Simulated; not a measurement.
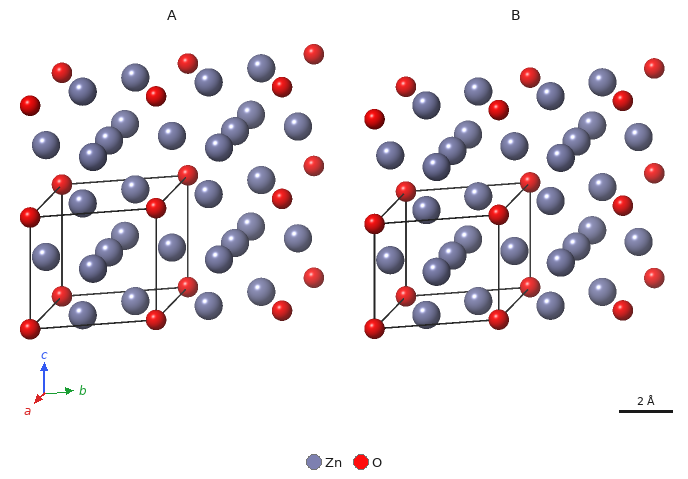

Two geometries of a crystal of Zn5O (a generated structure, set up in P6/mmm) (coarse preliminary run), drawn at one scale. One is the start of a relaxation, the other its converged end. The picture is a ball-and-stick view of the cell of the calculation, repeated 1 × 2 × 2 with one cell outlined, seen slightly off an axis.

Level of theory: DFT PBE, scalar-relativistic, plane waves, PAW. Settings: plane-wave cutoff 420 eV; k-point mesh 6 × 6 × 4; occupations gaussian; smearing width 0.1 eV; collinear spin; cell and atoms relaxed; force threshold 0.04 eV/Å; at most 70 steps.

Q: Which one is relaxed?

A: Structure A is the relaxed one. After 4 accepted moves (5 points after the start) the energy has fallen by 41.8 meV per atom. All forces vanish by symmetry, so only the cell relaxes. Pressure: 8.42 GPa at the start and 0.25 GPa at the end. The SCF was repeated once at an unchanged geometry on a basis and grid sized afresh for the cell, which shifted the energy by 3.3 meV per atom at most. No atom moves by more than 0.005 Å relative to the cell. Cell: a = b 4.922 → 4.994 Å (+1.5 %), c 4.136 → 4.411 Å (+6.7 %). Volume +9.8 %. The space group stays P6/mmm (No. 191). Cost: 74 s on 1 thread of Arm Neoverse V2, with other jobs on the host, peak memory 0.43 GiB.

Limits of the set-up: the k-point mesh may be coarse for a cell with partly filled bands.
